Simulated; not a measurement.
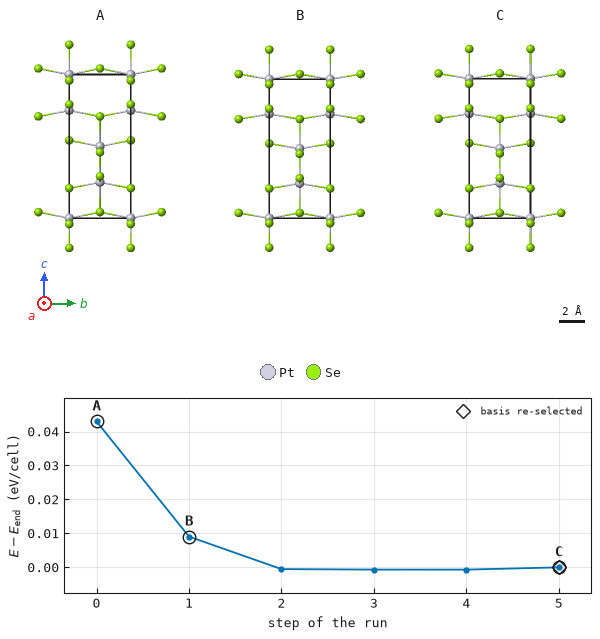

Frames of a relaxation of crystalline PtSe2 (built on the anatase type), marked on the history of the run. The picture is a ball-and-stick view of the conventional cell (2 times the calculation's cell), seen along the a axis. Lengths and directions refer to the drawn axes.

Theory: DFT, r2SCAN, plane waves, PAW. Settings: plane-wave cutoff 500 eV; k-point mesh 6 × 6 × 6; occupations fermi dirac; smearing width 0.02 eV; no spin polarisation; cell and atoms relaxed; force threshold 0.005 eV/Å.

Question: What happens along the run?

Answer: After 4 accepted moves (5 points after the start) the energy has fallen by 43.0 meV per cell of the calculation. The largest force component goes from 0.04 to under 0.0001 eV/Å. Pressure: −2.21 GPa at the start and 0.00 GPa at the end. The SCF was repeated once at an unchanged geometry on a basis and grid sized afresh for the cell, which shifted the energy by 0.7 meV per cell of the calculation at most. The largest moves relative to the cell, 0.054 Å, are those of Se atoms. Pt stays in place. The volume changes by −3.8 %, with a = b 5.080 → 5.055 Å (−0.5 %), c 11.842 → 11.504 Å (−2.9 %). Some distances before and after: Pt–Se 2.588 → 2.564 Å, Pt–Se 2.464 → 2.448 Å. Bond angles that change, for instance: Se–Pt–Se 157.9° → 160.8°, Pt–Se–Pt 157.9° → 160.8°. The space group stays I4_1/amd (No. 141). Energy changes below include the shifts from bases selected anew. From step 0 to 1: Se atoms move most (0.06 Å), volume −5.3 %, energy −33.9 meV per cell of the calculation. From step 1 to 5: volume +1.6 %, energy −9.1 meV per cell of the calculation.

Timing: the r2SCAN relaxation behind this (6 atoms in its input) took 54 s (wall time) on 2 threads of AMD EPYC 7R13 (Zen 3), with a peak memory of 1.3 GiB. Command: `dft run input.yaml --threads 2 --pin off --max-ram 29491MiB --backend cpu --events-out ev --progress --plain --runs-dir out`. The host was shared, so the time is rough. The program was a development build.
